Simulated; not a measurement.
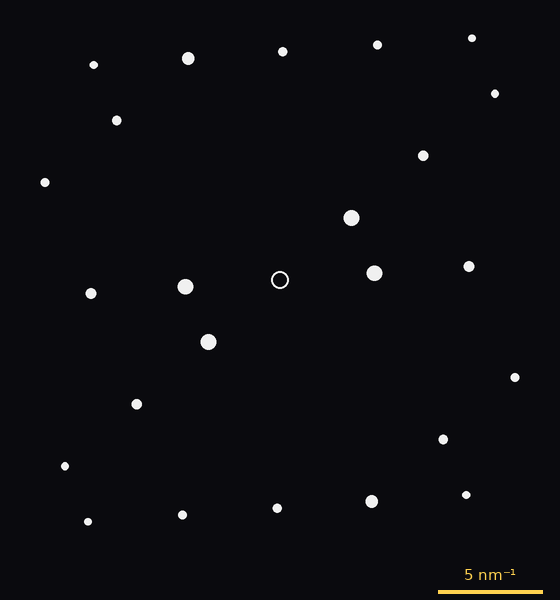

Simulated selected-area electron diffraction pattern (200 kV, kinematic approximation, thin crystal, B = 0.5 Å² for all atoms).

It belongs to Ir, space group Pm-3n (No. 223), a = 4.892 Å. Structure: the end point of a relaxation with DFT, PBEsol, plane waves (420 eV) with PAW, scalar-relativistic; the starting structure was generated, so it need not be a known form of this composition.

**Determine the zone axis from the geometry of the pattern.**

The spots form a centred rectangular net whose two shortest vectors correspond to d = 3.46 Å and 2.19 Å, 71.6° apart. They index as 1 -1 0 (itself too weak to see) and 1 0 -2, so the zone axis is [221] (or an equivalent direction of <221>).

**Which reflections of this zone are missing, and why?**

A glide plane extinguishes reflections such as 1 -2 2, 2 -1 -2, 2 -3 2; reflections such as 1 2 -6, 2 1 -6 are allowed by the space group but vanish because the atoms sit on special positions; reflections such as 1 -1 0, 2 -2 0, 1 1 -4 are allowed by the space group alone, but for these atoms absent or too weak to see. In a thicker crystal double diffraction can put intensity into those places emptied by glide planes or screw axes that lie on the net of the visible spots, but never into those emptied by centring.

**List the strongest reflections.**

Strongest reflections with d > 0.80 Å, one of each family (|F|² from tabulated Gaussian fits of the electron scattering factors, times a small damping for the curvature of the Ewald sphere):

| hkl | d (Å) | I (strongest = 100) |
| --- | --- | --- |
| 1 0 -2 | 2.188 | 100 |
| 4 -4 0 | 0.865 | 45 |
| 2 0 -4 | 1.094 | 23 |
| 4 -3 -2 | 0.908 | 13 |
| 4 -2 -4 | 0.815 | 9 |

The PBEsol relaxation behind this (8 atoms in its input) needed 7.3 s (wall time) on 4 threads of Arm Neoverse V1, with a peak memory of 0.53 GiB. Launch command: `dft run input.yaml --threads 4 --pin off --max-ram 8192MiB --backend cpu --events-out ev --progress --plain --runs-dir out`. The host was shared with other jobs. The program was a development build.
